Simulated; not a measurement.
Run report: Sr$_{8}$Ti$_{8}$O$_{23}$ (charge +2), geometry relaxation (part 2 of 2)

Sr$_{8}$Ti$_{8}$O$_{23}$ (defect cell, 39 atoms in the cell, total charge +2); DFT, PBEsol, PAW, plane waves; cutoff 420 eV, 1×1×1 k-mesh, Fermi–Dirac smearing of 0.01 eV.

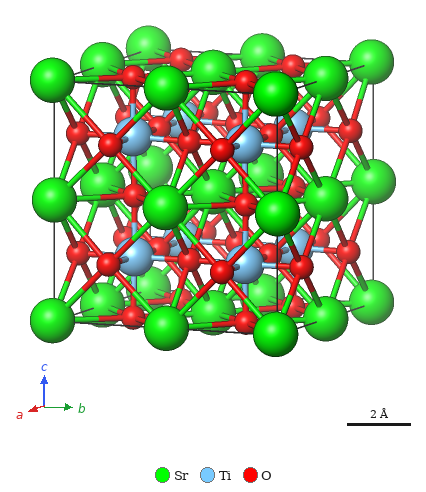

**Figure 1.** The input geometry (ball-and-stick view of the cell of the calculation, seen slightly off an axis).

## Output, continued
```
--- Forces (eV/Å), atoms counted from 1 ---
  atom   1  Sr     0.00291753    -0.00144188     0.01503401
  atom   2  Sr     0.00532970     0.00490089     0.00390400
  atom   3  Sr     0.00296631    -0.00530658     0.00200477
  atom   4  Sr     0.00068966    -0.01074295    -0.00192600
  atom   5  Sr    -0.00958118     0.00215455     0.00661583
  atom   6  Sr    -0.00873120    -0.00050238     0.00140952
  atom   7  Sr    -0.00714535    -0.00767385    -0.01227771
  atom   8  Sr    -0.00681604    -0.00827133    -0.00610717
  atom   9  Ti     0.00170412     0.00610604    -0.01845663
  atom  10  Ti    -0.00076083    -0.01005089    -0.00323119
  atom  11  Ti    -0.02112300     0.01753291     0.00712373
  atom  12  Ti    -0.00047083    -0.01096350    -0.00060151
  atom  13  Ti     0.00069154    -0.01322232    -0.01110361
  atom  14  Ti    -0.01729549     0.00789762    -0.01346051
  atom  15  Ti    -0.02811139    -0.02595948    -0.01041521
  atom  16  Ti    -0.00326352     0.00863867    -0.01013459
  atom  17  O      0.00211661    -0.00121906     0.02248590
  atom  18  O      0.00348040     0.00336141    -0.00427759
  atom  19  O      0.00570681     0.00298764     0.00342679
  atom  20  O      0.00388806     0.00444264     0.00463139
  atom  21  O      0.00462526     0.00347225     0.00732622
  atom  22  O      0.00378045     0.00326043     0.00500547
  atom  23  O      0.00303579     0.00421942     0.00344784
  atom  24  O     -0.00180152     0.00652599    -0.00217361
  atom  25  O      0.00678611    -0.00395843     0.00322494
  atom  26  O      0.00464813     0.00366998     0.00017215
  atom  27  O     -0.00227848    -0.00209755    -0.00910984
  atom  28  O     -0.01835321     0.00720785    -0.00112245
  atom  29  O      0.00447006    -0.00074878    -0.00125682
  atom  30  O      0.01879925     0.00339727     0.01021887
  atom  31  O      0.00487369     0.00277826    -0.00040482
  atom  32  O      0.00857687    -0.00658387    -0.00647771
  atom  33  O      0.00107113     0.01084636     0.00265291
  atom  34  O      0.00953539    -0.02605035    -0.00911151
  atom  35  O      0.00266116     0.01222570    -0.00154510
  atom  36  O      0.00638743     0.00459873     0.00670529
  atom  37  O      0.00622158    -0.00782617    -0.00526094
  atom  38  O      0.00986423     0.01672162     0.01608765
  atom  39  O      0.00090965     0.00570961     0.00697902
  max |Σ_I F_I| component: 3.65e-5 eV/Å
--- Charged-cell corrections in eV (Makov–Payne, q = +2.000 e, ε = 300.000) ---
  F (periodic)     = -60718.476783  (uncorrected; the corrections below are reported, never added to it)
  E_corr1          = +0.034997  (monopole, q²α_M/2εL)
  F Makov-Payne    = -60718.441786  (F + E_corr1; no measured alignment; for a localised charge, not one spread in a band: unchecked)
--- Band table (eV) ---
  k-point 0: bands = ["-46.3852", "-46.3781", "-46.2981", "-46.2971", "-46.2932", "-46.2905", "-46.1924", "-46.1785", "-23.0688", "-22.9707", "-22.7949", "-22.7938", "-22.7751", "-22.7721", "-22.7629", "-22.7463", "-22.7387", "-22.7189", "-22.7099", "-22.7072", "-22.7011", "-22.6885", "-22.6857", "-22.6852", "-22.6833", "-22.6766", "-22.6744", "-22.6370", "-22.6277", "-22.6050", "-22.6010", "-22.5987", "-22.5777", "-22.5568", "-22.5455", "-22.5441", "-22.3263", "-22.3116", "-22.3045", "-22.2967",
      "-7.8994", "-7.5732", "-7.4984", "-7.4800", "-7.2867", "-7.0671", "-7.0405", "-6.8919", "-6.6698", "-6.5868", "-6.5639", "-6.5522", "-6.5216", "-6.4599", "-6.4336", "-6.4198", "-6.4115", "-6.3708", "-6.3644", "-6.3561", "-6.3414", "-6.2591", "-6.2410", "-4.7633", "-4.7567", "-4.6710", "-4.6436", "-4.6384", "-4.5969", "-4.5510", "-4.5343", "-4.5217", "-4.4856", "-4.3916", "-4.3838", "-4.3258", "-4.3211", "-4.3079", "-4.2743", "-4.2624",
      "-4.2220", "-4.1540", "-4.1192", "-4.1027", "-4.0225", "-4.0050", "-3.9865", "5.2032", "5.3891", "5.4127", "5.4846", "5.5032", "5.6015", "5.6374", "5.7037", "5.7085", "5.7594", "5.8188", "5.8764", "5.8974", "5.9220", "5.9346", "5.9691", "6.0867", "6.2026", "6.3014", "6.5245", "6.5398", "6.5626", "6.6167", "6.6282", "6.7382", "6.7883", "6.8236", "6.8571", "6.8722", "6.9291", "6.9421", "6.9790", "6.9901",
      "7.0441", "7.0663", "7.1313", "7.1898", "7.2450", "7.3188", "7.6024", "7.6140", "7.6694", "7.9532", "7.9608", "8.1155", "8.1593", "8.3574", "8.3697", "8.4455", "8.5161", "8.5414", "8.5472", "8.5937", "8.6014", "8.6087", "8.6518", "8.6608", "8.6717", "8.7495", "8.8097", "8.9256", "8.9781", "9.0425", "9.0713", "9.1839", "9.4503", "9.4626", "9.5749", "9.6159", "12.2031", "12.2977", "12.3112", "12.3872",
      "12.4117", "12.4629", "12.6094", "13.0306", "13.1315", "13.3852", "13.4373", "13.4603", "13.4732", "13.5158", "13.5431", "13.5467", "13.5547", "13.5674", "13.6154", "13.8704", "13.9044", "13.9212", "14.0277", "14.0499", "14.0663", "14.7452", "15.0046", "15.0331", "15.0529", "15.0688", "15.3407", "15.6969", "15.7784", "15.9059", "16.0111", "16.2255", "16.6329", "16.6882", "16.6974"]
--- Relaxed structure (11 steps of the walk, 11 accepted, 0 SCFs on fresh bases) ---
  F+E_penalty+E_count = -60718.47678255 eV   max|allowed force component| = 2.811e-2 eV/Å
  atoms:
    - { symbol: Sr, position: [-0.00972606480119627, 0.989735177958109, -0.0022169791292701952] }
    - { symbol: Sr, position: [0.991571507895436, -0.009139286059519296, 0.49667090732220126] }
    - { symbol: Sr, position: [0.9903615671216814, 0.5070377555889855, 0.9985212736665642] }
    - { symbol: Sr, position: [-0.009144577569431307, 0.5077925392664949, 0.49916925472950047] }
    - { symbol: Sr, position: [0.5076736025768256, -0.010090050702436522, -0.0017072526285332689] }
    - { symbol: Sr, position: [0.5083683855602574, -0.009668386324502424, 0.4990384672104623] }
    - { symbol: Sr, position: [0.508650504524393, 0.5077823466724845, 0.9990411350351937] }
    - { symbol: Sr, position: [0.5088588691220874, 0.5081511415785174, 0.5012613441897884] }
    - { symbol: Ti, position: [0.2477440738059212, 0.24722187953469946, 0.23443682738610427] }
    - { symbol: Ti, position: [0.2504126194287286, 0.2501220542429835, 0.7671056356966792] }
    - { symbol: Ti, position: [0.24923360990506058, 0.7443315770108204, 0.2503444847680155] }
    - { symbol: Ti, position: [0.2485501285930589, 0.7512134339443747, 0.7426171770534825] }
    - { symbol: Ti, position: [0.745475861579598, 0.24868792700800638, 0.2509956035020963] }
    - { symbol: Ti, position: [0.7519269237711634, 0.2477564635912008, 0.7432748297435319] }
    - { symbol: Ti, position: [0.7487591022713975, 0.7483158756615484, 0.24855143392510054] }
    - { symbol: Ti, position: [0.748943974925361, 0.7481394805315134, 0.7494990746935669] }
    - { symbol: O, position: [0.2488163999261449, 0.2502468322023053, 0.000924274589760352] }
    - { symbol: O, position: [0.2522755148044113, 0.7497546109068683, 0.0023823967487051627] }
    - { symbol: O, position: [0.2511054410062054, 0.7507523148254251, 0.5015809744091695] }
    - { symbol: O, position: [0.7514127004212166, 0.2511213526689796, 1.0016417660251138] }
    - { symbol: O, position: [0.7500226122397924, 0.2509863183641256, 0.5010982544339275] }
    - { symbol: O, position: [0.7508458810168309, 0.7507674309882468, 0.0008991891961422962] }
    - { symbol: O, position: [0.7516560669686038, 0.7506944969384974, 0.501176146330555] }
    - { symbol: O, position: [0.009572249707808227, 0.2534797971527806, 0.27247046490257665] }
    - { symbol: O, position: [0.00617616144119682, 0.24865724256063818, 0.7323460072486416] }
    - { symbol: O, position: [1.0024181064806508, 0.7515771138514431, 0.2492663792002339] }
    - { symbol: O, position: [1.001280322518263, 0.7500656506839684, 0.7542515856419936] }
    - { symbol: O, position: [0.4960695258981235, 0.25297651970576657, 0.2682269772306735] }
    - { symbol: O, position: [0.4924886243541781, 0.24914808207804495, 0.7322674855854268] }
    - { symbol: O, position: [0.5015630974887263, 0.7518647708049737, 0.24984485037781973] }
    - { symbol: O, position: [0.5002950390895072, 0.7492992022901541, 0.7528272179653408] }
    - { symbol: O, position: [0.2534963941000088, 1.0094130859572927, 0.27222993410738316] }
    - { symbol: O, position: [0.249786144408152, 0.005692335613433325, 0.7341063315680735] }
    - { symbol: O, position: [0.2535881858067178, 0.49571135793715726, 0.27025070085189634] }
    - { symbol: O, position: [0.24894963211623283, 0.4919937134641209, 0.7314922203388662] }
    - { symbol: O, position: [0.7522903171963257, 0.0019041452498508554, 0.24935225075405626] }
    - { symbol: O, position: [0.7498942858340019, 0.0007316253937899703, 0.7533878032096941] }
    - { symbol: O, position: [0.751916000656659, 0.5010474231525597, 0.2489027072370299] }
    - { symbol: O, position: [0.750543207809898, 0.49973364770629514, 0.752904864882434] }
--- Löwdin populations: 39 sites ---
  site symbol       q [e]
     0     Sr      8.2651
     1     Sr      8.2710
     2     Sr      8.2663
     3     Sr      8.2720
     4     Sr      8.2663
     5     Sr      8.2720
     6     Sr      8.2650
     7     Sr      8.2710
     8     Ti     10.8227
     9     Ti     10.8231
    10     Ti     10.7863
    11     Ti     10.7874
    12     Ti     10.7857
    13     Ti     10.7867
    14     Ti     10.8150
    15     Ti     10.8148
    16      O      6.6692
    17      O      6.8551
    18      O      6.7788
    19      O      6.8569
    20      O      6.7803
    21      O      6.8513
    22      O      6.8545
    23      O      6.8285
    24      O      6.8213
    25      O      6.8393
    26      O      6.8371
    27      O      6.8200
    28      O      6.8324
    29      O      6.8356
    30      O      6.8417
    31      O      6.8282
    32      O      6.8218
    33      O      6.8193
    34      O      6.8316
    35      O      6.8387
    36      O      6.8365
    37      O      6.8361
    38      O      6.8416
  spilling = 0.007928 (of n_electrons = 312.000000)
```

The run was set up as follows.

## The input
```yaml
crystal:
  lattice:
    - [7.782821, 0.000000, 0.000000]
    - [0.000000, 7.782821, 0.000000]
    - [0.000000, 0.000000, 7.782821]
  atoms:
    - { symbol: Sr, position: [0.005065, 0.994497, 0.003430] }
    - { symbol: Sr, position: [0.999670, 0.000851, 0.505077] }
    - { symbol: Sr, position: [0.999534, 0.502556, 0.999868] }
    - { symbol: Sr, position: [0.000647, 0.498134, 0.502042] }
    - { symbol: Sr, position: [0.501194, 0.002214, 0.001590] }
    - { symbol: Sr, position: [0.496697, 0.000469, 0.500193] }
    - { symbol: Sr, position: [0.499796, 0.497631, 0.997608] }
    - { symbol: Sr, position: [0.501137, 0.497437, 0.501298] }
    - { symbol: Ti, position: [0.250385, 0.253296, 0.251879] }
    - { symbol: Ti, position: [0.250743, 0.249923, 0.753166] }
    - { symbol: Ti, position: [0.245311, 0.751365, 0.250186] }
    - { symbol: Ti, position: [0.250424, 0.748410, 0.748018] }
    - { symbol: Ti, position: [0.751428, 0.252747, 0.250560] }
    - { symbol: Ti, position: [0.753783, 0.247346, 0.750165] }
    - { symbol: Ti, position: [0.752521, 0.747801, 0.247289] }
    - { symbol: Ti, position: [0.749772, 0.744645, 0.747628] }
    - { symbol: O, position: [0.251680, 0.246796, 0.002198] }
    - { symbol: O, position: [0.252567, 0.748512, 0.003522] }
    - { symbol: O, position: [0.248117, 0.749696, 0.499472] }
    - { symbol: O, position: [0.753763, 0.247851, 0.997207] }
    - { symbol: O, position: [0.744331, 0.250106, 0.503494] }
    - { symbol: O, position: [0.744370, 0.749894, 0.003738] }
    - { symbol: O, position: [0.750887, 0.751921, 0.495852] }
    - { symbol: O, position: [0.002308, 0.244360, 0.250706] }
    - { symbol: O, position: [0.003972, 0.253209, 0.748526] }
    - { symbol: O, position: [0.997218, 0.750732, 0.247504] }
    - { symbol: O, position: [0.997450, 0.752100, 0.755268] }
    - { symbol: O, position: [0.501882, 0.252312, 0.249073] }
    - { symbol: O, position: [0.496787, 0.253110, 0.750967] }
    - { symbol: O, position: [0.500762, 0.751086, 0.251023] }
    - { symbol: O, position: [0.501082, 0.755967, 0.750356] }
    - { symbol: O, position: [0.252671, 0.996525, 0.246194] }
    - { symbol: O, position: [0.247179, 0.003688, 0.750057] }
    - { symbol: O, position: [0.253677, 0.499135, 0.253671] }
    - { symbol: O, position: [0.251382, 0.498696, 0.748886] }
    - { symbol: O, position: [0.748622, 0.000387, 0.249450] }
    - { symbol: O, position: [0.751458, 0.000158, 0.748375] }
    - { symbol: O, position: [0.750783, 0.499095, 0.250668] }
    - { symbol: O, position: [0.753067, 0.500351, 0.744230] }
  symmetry: { detect: false }
kpoints:
  mp_grid: { grid: [1, 1, 1], shift: [0.25, 0.25, 0.25] }
hamiltonian:
  xc: pbesol
total_charge: 2
scf:
  occupations: { method: fermi_dirac, width: 0.01 }
relax:
  f_tol: 0.03
  max_steps: 80
  escape_saddle: false
  adjacent_minimum: "off"
output:
  forces: true
  eigenvalues: true
  populations: true
  charged_corrections: { epsilon: 300 }
```

Launch command:
```bash
dft run in.yaml --threads 32 --pin off --max-ram 171000MiB --runs-dir r --events-out ev --progress --plain --backend cuda --devices 0,
```

## Results in brief

```json
{"quantity": "outcome", "value": "converged"}
{"quantity": "electrons treated", "value": "312"}
{"quantity": "free energy", "value": "−60718.4768 eV"}
{"quantity": "Fermi energy", "value": "10.910 eV"}
{"quantity": "largest force (length of the vector) at the end", "value": "0.040 eV/Å"}
{"quantity": "hardware", "value": "1 × NVIDIA GB300 Max-Q, 32 threads of Arm Neoverse-V2, 180 GiB of memory available, shared host"}
{"quantity": "wall time", "value": "6.9 s (CPU time 22 s)"}
{"quantity": "peak memory", "value": "1.9 GiB"}
```

The k-point mesh may be coarse for a cell of this size, so the results may not be converged.
